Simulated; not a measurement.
**RbLuSe$_{2}$: density, localisation and related maps**

The calculation's input:

```
crystal:
  lattice:
    - [2.1117471271, 1.2192177723, 8.0822262442]
    - [-2.1117471271, 1.2192177723, 8.0822262442]
    - [0.0, -2.4384355445, 8.0822262442]
  atoms:
    - { symbol: Rb, position: [0.5, 0.5, 0.5] }
    - { symbol: Lu, position: [0.0, 0.0, 0.0] }
    - { symbol: Se, position: [0.2696445034, 0.2696445034, 0.2696445034] }
    - { symbol: Se, position: [0.7303554966, 0.7303554966, 0.7303554966] }
basis:
  ecutwfc: 420
  ecutrho_ratio: 4
kpoints:
  mp_grid: { grid: [10, 10, 10] }
hamiltonian:
  xc: pbe
scf:
  occupations: { method: gaussian, width: 0.05 }
output:
  forces: true
  stress: true
  eigenvalues: true
  write_density: true
  write_potential: true
  elf: true
  volumetric_format: npy
relax:
  f_tol: 0.01
  max_steps: 40
  cell: { stress_tol: 0.1, fix: [volume] }
```

Launched as:

```sh
dft run input.yaml --threads 2 --pin off --max-ram 2662MiB --backend cpu --events-out ev --progress --plain --runs-dir out
```

Below, planes, directions and counts refer to the conventional cell (a = 4.22 Å, b = 4.22 Å, c = 24.26 Å, α = 90.00°, β = 90.00°, γ = 120.00°).

The fields are those of the run's last geometry, not of the input's.

Space group R-3m; started from the NaFeO2 prototype; changed on purpose from its base cell (volume × 1.040).

Computed with an electronic-structure code, DFT PBE, scalar-relativistic, plane waves, PAW.

The density is the valence pseudo-density of a PAW calculation; it isn't the true density close to the nuclei.

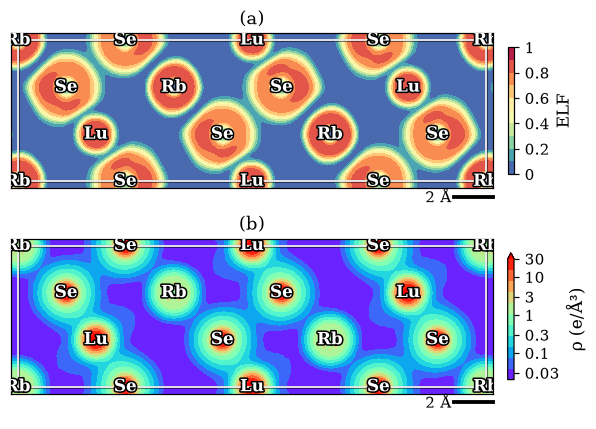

Figure 1. (a) electron localisation function; (b) valence electron density on the (110) plane of the conventional cell.

Q: Interpret the plot.

A: Atoms in the plane: Rb, Lu and Se. Lu–Se (2.88 Å): the density is about 0.27 e/Å³ at the midpoint; the ELF is about 0.40 at the midpoint. Rb–Se (3.50 Å): the density is about 0.08 e/Å³ at the midpoint; the ELF is about 0.10 at the midpoint (a closed-shell, largely ionic contact). Between the atoms the lowest density in this plane is 0.007 e/Å³. The features right at Rb and Lu lie inside the PAW spheres, where the map follows smoothed inner orbitals and isn't to be read closely.

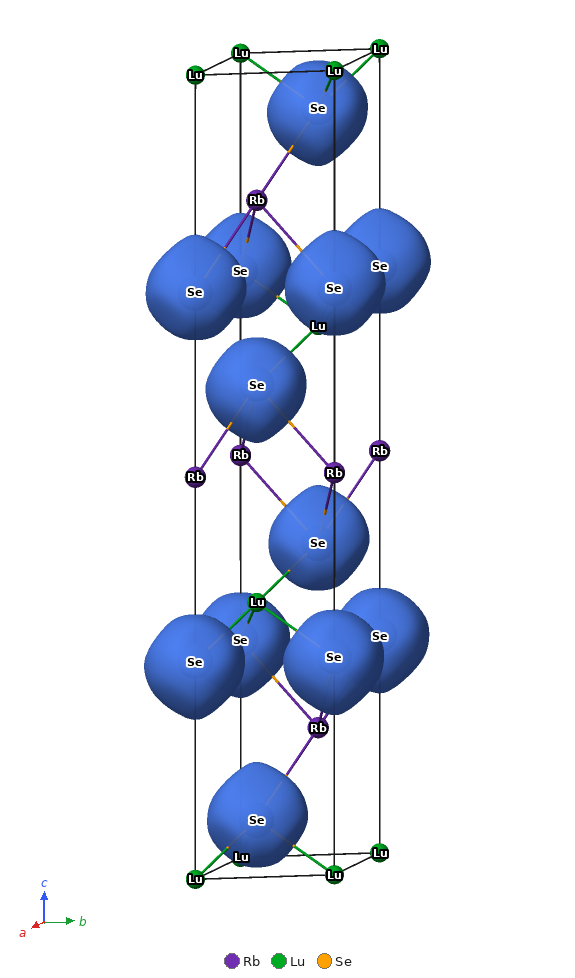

Figure 2. Isosurface of the electron localisation function at 0.6 (blue), seen slightly off an axis. Core shells and regions of very low density are left out. Sticks mark near contacts.

Q: Identify the bonds, lone pairs and shells in this picture.

A: At this value the surface marks out six regions wrapped around Se (the valence shell of each), counted in one cell of 12 atoms. Regions shared between cells count once.

Q: Does the calculation give a band gap?

A: It is gapped, with a Kohn–Sham gap of 2.1 eV on the k-point mesh, an upper bound to the gap of this method.

Time and hardware: the PBE fixed-volume relaxation behind this (4 atoms in its input) took 49 s of wall time on 2 threads of Intel Xeon 6975P-C (Granite Rapids), with a peak memory of 0.79 GiB. The host was shared, and the program was a development build.
